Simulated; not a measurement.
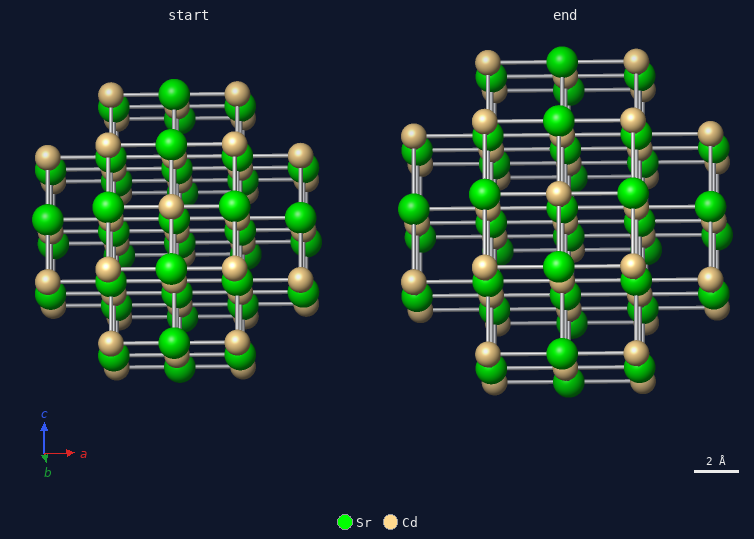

The structure of crystalline SrCd (a generated structure, set up in Fm-3m) (coarse preliminary run) before (left) and after (right) a relaxation, at one scale.

The picture is a ball-and-stick view of the conventional cell (4 times the calculation's cell), seen from a free direction. Lengths and directions refer to the drawn axes.

Level of theory: DFT PBE, scalar-relativistic, plane waves, PAW.

Input
```yaml
crystal:
  lattice:
    - [0.0, 2.90544265, 2.90544265]
    - [2.90544265, 0.0, 2.90544265]
    - [2.90544265, 2.90544265, 0.0]
  atoms:
    - { symbol: Sr, position: [0.0, 0.0, 0.0] }
    - { symbol: Cd, position: [0.5, 0.5, 0.5] }
basis:
  ecutwfc: 420
kpoints:
  mp_grid: { grid: [6, 6, 6] }
hamiltonian:
  xc: pbe
scf:
  occupations: { method: gaussian, width: 0.1 }
  lower_state_search: "off"
output:
  forces: true
  stress: true
  eigenvalues: true
relax:
  adjacent_minimum: "off"
  f_tol: 0.04
  max_steps: 70
  cell: { stress_tol: 0.4 }
```

Run as
```bash
dft run input.yaml --threads 1 --pin off --max-ram 2048MiB --backend cpu --events-out ev --progress --plain --runs-dir out
```

Summarise the run.

Answer. The atoms keep their places relative to the cell (all moves are under 0.005 Å). The drawn cell changes as follows: a = b = c 5.811 → 6.820 Å (+17.4 %); the volume changes by +61.7 %. Near-neighbour distances that change, for instance: Sr1–Cd2 2.905 → 3.410 Å. The space group stays Fm-3m (No. 225). The energy falls by 1.636 eV per cell of the calculation in 6 accepted moves (8 points after the start). All forces vanish by symmetry, so only the cell relaxes. The pressure goes from 26.30 to 0.03 GPa. At 2 points the geometry stayed and the basis and grid were re-selected for the new cell (energy shift of 46.8 meV per cell of the calculation at most each time).

Timing: the PBE cell relaxation behind this (2 atoms in its input) needed 12 s of wall time on one thread of Arm Neoverse V1, with a peak memory of 0.33 GiB. The host was shared, and the program was a development build.
